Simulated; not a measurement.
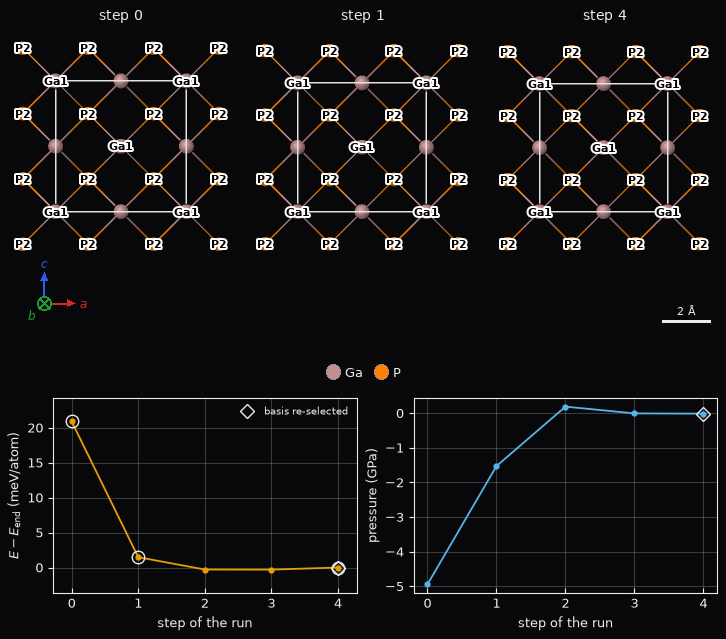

Frames of a relaxation of a crystal of GaP (built on the zincblende type), marked on the history of the run. The picture is a ball-and-stick view of the conventional cell (4 times the calculation's cell), seen along the b axis. Lengths and directions refer to the drawn axes.

The calculation used DFT, LDA, plane waves, PAW. Settings: plane-wave cutoff 420 eV; k-point mesh 8 × 8 × 8; occupations fermi dirac; smearing width 0.02 eV; no spin polarisation; cell and atoms relaxed; force threshold 0.005 eV/Å.

What happens along the run?

Over 3 accepted moves (4 points after the start) the energy falls by 20.9 meV per atom. All forces vanish by symmetry, so only the cell relaxes. Pressure: −4.94 GPa at the start and −0.01 GPa at the end. At 1 point the geometry stayed and the basis and grid were re-selected for the new cell (energy shift of 0.3 meV per atom at most each time). The atoms keep their places relative to the cell (all moves are under 0.005 Å). The volume changes by −6.1 %, with a = b = c 5.506 → 5.391 Å (−2.1 %). Some distances before and after: Ga1–P2 2.384 → 2.335 Å. The space group stays F-43m (No. 216). Cost: 3 s on 4 threads of Intel(R) Xeon(R) Platinum 8488C (Sapphire Rapids) (shared host), peak memory 0.46 GiB. Energy changes below include the shifts from bases selected anew. From step 0 to 1: volume −4.4 %, energy −19.4 meV per atom. From step 1 to 4: volume −1.7 %, energy −1.5 meV per atom.
